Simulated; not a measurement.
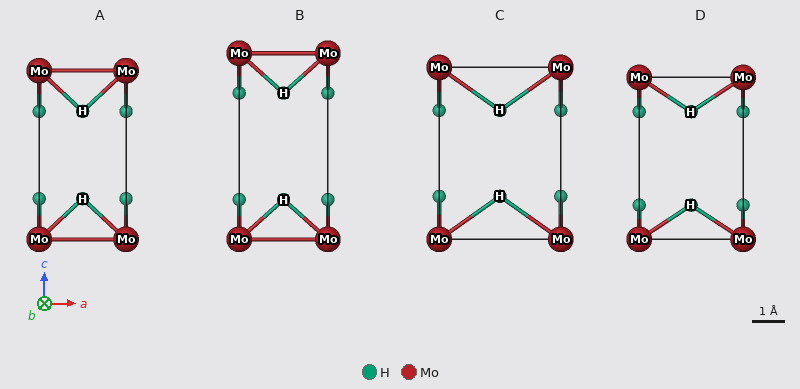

4 geometries from one relaxation of solid MoH4 (a generated structure, set up in P4/mmm) (coarse preliminary run), in shuffled order. The picture is a ball-and-stick view of the cell of the calculation, seen along the b axis.

Theory: DFT PBE, scalar-relativistic, plane waves, PAW. Set-up: plane-wave cutoff 420 eV; k-point mesh 4 × 4 × 4; occupations gaussian; smearing width 0.1 eV; no spin polarisation; cell and atoms relaxed; force threshold 0.04 eV/Å; at most 70 steps.

> Put them in the order of the run, from the start to the converged end.

C, D, A, B. They are steps 0, 3, 6, 12, at +5.605 eV per cell of the calculation, +1.189 eV per cell of the calculation, +22.7 meV per cell of the calculation relative to the last. The largest moves relative to the cell, 0.21 Å, are those of H atoms. Mo stays in place. The volume changes by −42.5 %, with a = b 3.831 → 2.793 Å (−27.1 %), c 5.418 → 5.864 Å (+8.2 %). Among the contacts that change: Mo–Mo 3.831 → 2.793 Å, H–Mo 2.346 → 1.877 Å. The space group stays P4/mmm (No. 123). After 11 accepted moves (12 points after the start) the energy has fallen by 5.605 eV per cell of the calculation. The largest force component goes from 1.4 to 0.0051 eV/Å. The pressure goes from −21.49 to −0.15 GPa. The SCF was repeated once at an unchanged geometry on a basis and grid sized afresh for the cell, which shifted the energy by 6.4 meV per cell of the calculation at most. The run took 12 s on 1 thread of Intel(R) Xeon(R) Platinum 8488C (Sapphire Rapids), on a shared host, peak memory 0.36 GiB.

Limits of the set-up: the k-point mesh may be coarse for a cell with partly filled bands.
